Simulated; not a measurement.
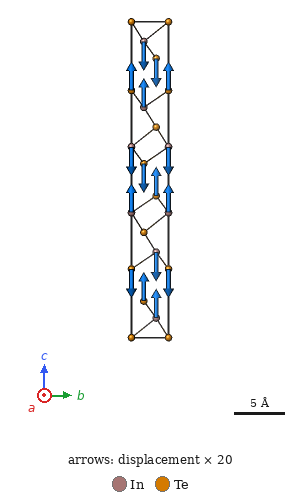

This is a relaxation of a crystal of In₂Te₃ (built on the tetradymite host type). The starting structure is drawn; blue arrows show the displacements (the part carried along by the change of the cell is left out), 20 times their true length.

The picture is a ball-and-stick view of the conventional cell (3 times the calculation's cell), seen along the a axis. Lengths and directions refer to the drawn axes.

These are results of an electronic-structure code, DFT, PBE-D3(BJ), plane waves, PAW, not measurements. (plane-wave cutoff 420 eV; k-point mesh 6 × 6 × 6; occupations fermi dirac; smearing width 0.02 eV; no spin polarisation; cell and atoms relaxed; force threshold 0.005 eV/Å)

What happened in the run?

Answer. The largest moves relative to the cell, 0.15 Å, are those of In and Te atoms. By element the largest moves are In 0.15 Å, Te 0.15 Å. The drawn cell changes as follows: a = b 4.339 → 4.286 Å (−1.2 %), c 32.037 → 28.375 Å (−11.4 %); the volume changes by −13.6 %. Near-neighbour distances that change, for instance: Te–Te 4.107 → 3.579 Å, In–Te 3.034 → 2.902 Å, In–Te 3.206 → 3.133 Å. Bond angles that change, for instance: In–Te–In 91.3° → 95.2°, Te–In–Te 91.3° → 95.2°, Te–In–Te 91.7° → 89.0°. The space group stays R-3m (No. 166). Over 6 accepted moves (7 points after the start) the energy falls by 91.0 meV per atom. The largest force component goes from 0.7 to 0.0035 eV/Å. The pressure goes from −4.46 to 0.00 GPa. At 1 point the geometry stayed and the basis and grid were re-selected for the new cell (energy shift of 0.7 meV per atom at most each time).

Time and hardware: the PBE-D3(BJ) relaxation behind this (5 atoms in its input) needed 30 s (wall time) on 2 threads of AMD EPYC 7R13 (Zen 3), with a peak memory of 0.69 GiB. The command was `dft run input.yaml --threads 2 --pin off --max-ram 29491MiB --backend cpu --events-out ev --progress --plain --runs-dir out`. The machine was shared, and the program was a development build.
